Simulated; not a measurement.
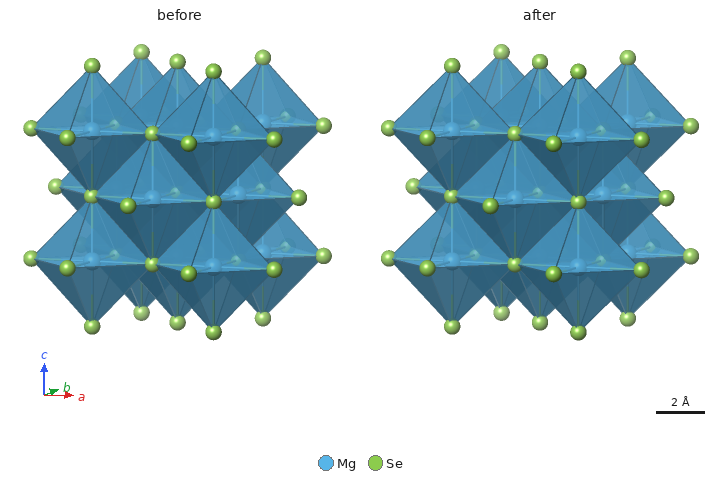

Left: a crystal of MgSe (built on the rocksalt type) at its r2SCAN-relaxed geometry. Right: the same structure after one change, at the same scale. Style: polyhedral. Shown: the conventional cell (4 times the calculation's cell), slightly off an axis. Lengths and directions refer to the drawn axes.

Computed with DFT, PBE, plane waves, PAW. (plane-wave cutoff 420 eV; k-point mesh 8 × 8 × 8; occupations fermi dirac; smearing width 0.02 eV; no spin polarisation)

> What distinguishes the right structure from the left one?

The cell is strained by +4.0 % along a and none across it (volume +4.0 %). The atoms were relaxed with r2SCAN under that strain, and this is a single point on that geometry.

> And its effect?

Some distances before and after: Mg–Se 2.736 → 2.736 to 2.846 Å. The space group (tolerance 0.01 Å) goes from Fm-3m (No. 225) to I4/mmm (No. 139). It costs 4.7 meV per atom. The pressure goes from 1.2 to −1.0 GPa. The principal stresses (compression positive) are −2.7 GPa along a and −0.1 GPa across it. All forces vanish by symmetry.

Cost: of two timed runs behind this (PBE single point; inputs of 2 atoms), the shorter took 1.9 s of wall time and the longer 3 s, on 2 threads of Arm Neoverse N1. Launch command: `dft run input.yaml --threads 2 --pin off --max-ram 2211MiB --backend cpu --events-out ev --progress --plain --runs-dir out`. The hosts were shared, and the program was a development build.
